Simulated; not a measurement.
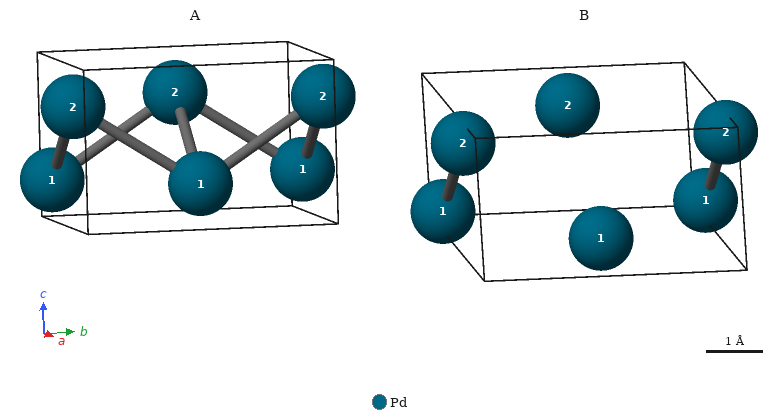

Two geometries of crystalline Pd (built on the Bi_12 type) (coarse preliminary run), drawn at one scale. One is the start of a relaxation, the other its converged end. The picture is a ball-and-stick view of the conventional cell (2 times the calculation's cell), seen slightly off an axis. Lengths and directions refer to the drawn axes.

These are results of an electronic-structure code, DFT PBE, scalar-relativistic, plane waves, PAW, not measurements. (plane-wave cutoff 420 eV; k-point mesh 6 × 6 × 8; occupations gaussian; smearing width 0.1 eV; no spin polarisation; cell and atoms relaxed; force threshold 0.04 eV/Å; at most 70 steps)

Question: Which geometry has the lower energy?

Answer: Structure A is the relaxed one. Case: Bi type (C2/m, No. 12). The largest moves relative to the cell, 0.30 Å, are those of Pd1 and Pd2. Pd1 goes along +c. The drawn cell changes as follows: a 5.235 → 4.568 Å (−12.7 %), b 4.795 → 4.569 Å (−4.7 %), c 2.589 → 2.959 Å (+14.3 %), β 110.4° → 90.0°; the volume changes by +1.4 %. Near-neighbour distances that change, for instance: Pd1–Pd2 3.688 → 2.723 Å, Pd1–Pd1 2.589 → 2.959 Å, Pd1–Pd2 (another image) 3.013 → 2.722 Å, Pd1–Pd2 (another image) 2.475 → 2.720 Å. New near contacts form: Pd1–Pd2 (3.69 → 2.72 Å). The space group (tolerance 0.01 Å) goes from C2/m (No. 12) to I4/mmm (No. 139). Over 10 accepted moves (12 points after the start) the energy falls by 0.749 eV per cell of the calculation. Largest force component: 0.68 eV/Å at the start, 0.00088 eV/Å at the end. The pressure goes from 17.96 to 0.06 GPa. At 2 points the geometry stayed and the basis and grid were re-selected for the new cell (energy shift of 55.7 meV per cell of the calculation at most each time).

Run time: the PBE cell relaxation behind this (2 atoms in its input) took 21 s of wall time on one thread (processor not recorded). The program was a development build.
